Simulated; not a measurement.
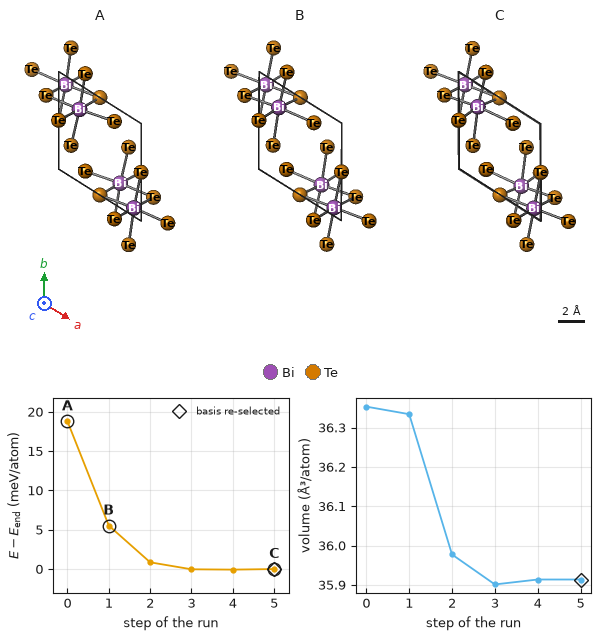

Frames of a relaxation of a crystal of Bi2Te3 (built on the Sc2Se3-15 type type), marked on the history of the run. A ball-and-stick model of the cell of the calculation, seen along the c axis.

Level of theory: DFT, PBEsol, plane waves, PAW.

The input:
```yaml
crystal:
  lattice:
    - [3.8611489, -6.5839011, 0.0]
    - [3.8611489, 6.5839011, 0.0]
    - [-2.56780937, 0.0, 7.15014086]
  atoms:
    - { symbol: Bi, position: [0.9127257, 0.0872743, 0.75] }
    - { symbol: Bi, position: [0.0872743, 0.9127257, 0.25] }
    - { symbol: Bi, position: [0.74690339, 0.25309661, 0.25] }
    - { symbol: Bi, position: [0.25309661, 0.74690339, 0.75] }
    - { symbol: Te, position: [0.15094798, 0.32352939, 0.5005611] }
    - { symbol: Te, position: [0.84905202, 0.67647061, 0.4994389] }
    - { symbol: Te, position: [0.5, 0.0, 0.5] }
    - { symbol: Te, position: [0.67647061, 0.84905202, 0.9994389] }
    - { symbol: Te, position: [0.32352939, 0.15094798, 0.0005611] }
    - { symbol: Te, position: [0.0, 0.5, 0.0] }
kpoints:
  mp_grid: { grid: [4, 4, 4] }
hamiltonian:
  xc: pbesol
scf:
  occupations: { method: fermi_dirac, width: 0.03 }
relax:
  f_tol: 0.01
  cell: {}
  max_steps: 120
output:
  write_density: true
  write_potential: true
  elf: true
  volumetric_format: npy
```

Command:
```bash
dft run input.yaml --threads 4 --pin off --max-ram 4608MiB --backend cpu --events-out ev --progress --plain --runs-dir out
```

Describe the path.

Over 4 accepted moves (5 points after the start) the energy falls by 18.8 meV per atom. The largest force component goes from 0.5 to 0.0061 eV/Å. The pressure goes from 0.66 to 0.01 GPa. The SCF was repeated once at an unchanged geometry on a basis and grid sized afresh for the cell, which shifted the energy by 0.1 meV per atom at most. The largest moves relative to the cell, 0.24 Å, are those of Bi3 and Bi4. Bi3 goes along [1 −1 0]. Largest moves by element: Bi 0.24 Å, Te 0.15 Å. The drawn cell changes as follows: a = b 7.633 → 7.597 Å (−0.5 %), c 7.597 → 7.598 Å (0.0 %), α 99.8° → 99.4°, β 99.8° → 99.4°, γ 119.2° → 119.9°; the volume changes by −1.2 %. Some distances before and after: Bi3–Te6 3.095 → 3.278 Å, Bi1–Te5 3.049 → 3.130 Å, Bi3–Te5 3.074 → 3.004 Å, Bi1–Te6 3.138 → 3.103 Å. Among the angles between lasting bonds that change: Te5–Bi4–Te8 93.8° → 84.1°, Te6–Bi4–Te9 88.8° → 94.9°, Te5–Bi4–Te7 92.8° → 86.7°. The space group stays C2/c (No. 15). From step 0 to 1: Bi atoms move most (0.17 Å), energy −13.3 meV per atom. From step 1 to 5: Bi atoms move most (0.08 Å), volume −1.2 %, energy −5.5 meV per atom.

Time and hardware: the PBEsol relaxation behind this (10 atoms in its input) took 76 s on 4 threads of Arm Neoverse V1, with a peak memory of 1.4 GiB. The host was shared, so the time is rough. The program was a development build.
